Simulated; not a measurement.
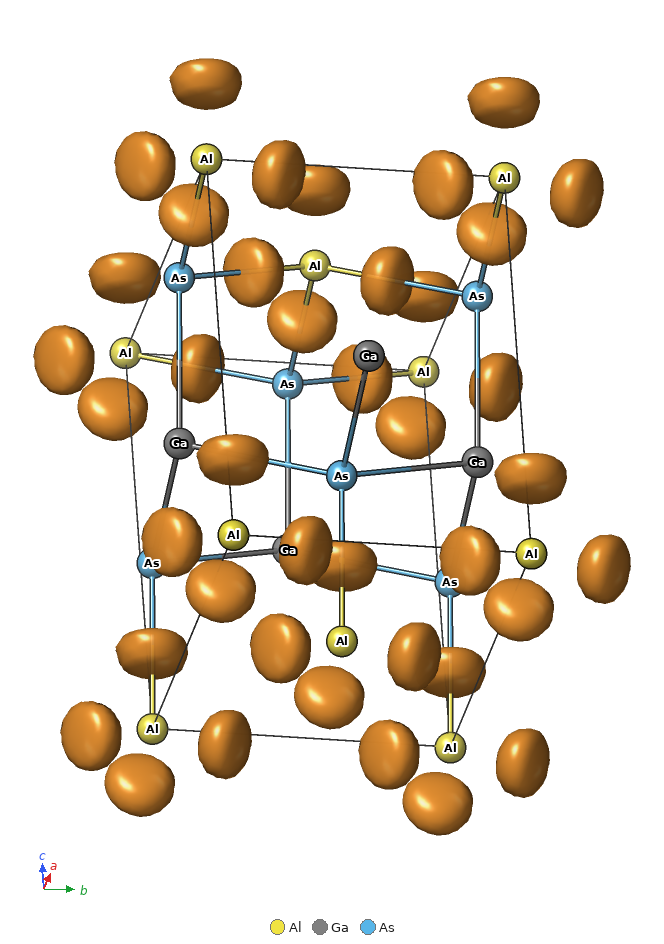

Figure. AlGaAs2. Isosurface of the ELF at 0.85 (orange), seen at an oblique angle. Only the valence region is drawn (cores and ρ < 0.01 e/Å³ removed). Sticks mark near contacts.

Space group Cm; started from the ordered alloy on zincblende lattice prototype, which need not be the ambient phase; changed on purpose from its base cell (uniaxial x strain +3.0%).

Method: DFT, PBE, plane waves, PAW.

In a PAW calculation such maps are meaningful between the atoms, not at the nuclei.

Input

```
crystal:
  lattice:
    - [2.0678945426, 1.1585632905, 6.5457005996]
    - [-2.0678945426, 1.1585632905, 6.5457005996]
    - [0.0, -2.317126581, 6.5457005996]
  atoms:
    - { symbol: Al, position: [0.9992547576, -0.0007452424, 0.0034202932] }
    - { symbol: Ga, position: [0.4990288576, 0.4990288576, 0.5023668617] }
    - { symbol: As, position: [0.3756563739, 0.3756563739, 0.3717445632] }
    - { symbol: As, position: [0.8760600108, 0.8760600108, 0.8724682818] }
kpoints:
  mp_grid: { grid: [8, 8, 8] }
  band_path:
    path:
      - [0.0, 0.0, 0.0]
      - [-0.5, -0.5, -0.5]
      - [-0.5, -0.1875517395, -0.8124482605]
      - [-0.1875517395, 0.1875517395, -0.5]
      - [0.0, 0.0, -0.5]
      - [0.0, 0.3437758698, -0.3437758698]
      - [-0.3437758698, 0.0, -0.6562241302]
      - [-0.5, 0.0, -0.5]
      - [-0.010417, 0.010417, 0.0]
    npoints: 1
hamiltonian:
  xc: pbe
scf:
  occupations: { method: fermi_dirac, width: 0.02 }
  n_extra_bands: 5
output:
  forces: true
  stress: true
  eigenvalues: true
  write_density: true
  write_potential: true
  elf: true
  volumetric_format: npy
```

Command:

```sh
dft run input.yaml --threads 4 --pin off --max-ram 3686MiB --backend cpu --events-out ev --progress --plain --runs-dir out
```

Below, planes, directions and counts refer to the conventional cell (a = 6.95 Å, b = 4.14 Å, c = 6.94 Å, α = 90.00°, β = 109.49°, γ = 90.00°).

Question: What do the ELF domains correspond to?

Answer: The surface consists of eight regions between bonded Al–As atoms (shared pairs), counted in one cell of 8 atoms. Any copies at cell faces, edges or corners count once. Along the contacts the grid gives the following. Al–As (2.47 Å): the ELF peaks at about 0.95 between the atoms (a shared electron pair). Ga–As (2.47 Å): the ELF peaks at about 0.80 between the atoms; a covalent bond.

Question: Does the calculation give a band gap?

Answer: It is gapped, with a Kohn–Sham gap of 0.58 eV on the k-point mesh, an upper bound to the gap of this method.

Time and hardware: the PBE single point behind this (4 atoms in its input) took 41 s of wall time on 4 threads (processor not recorded). The program was a development build.
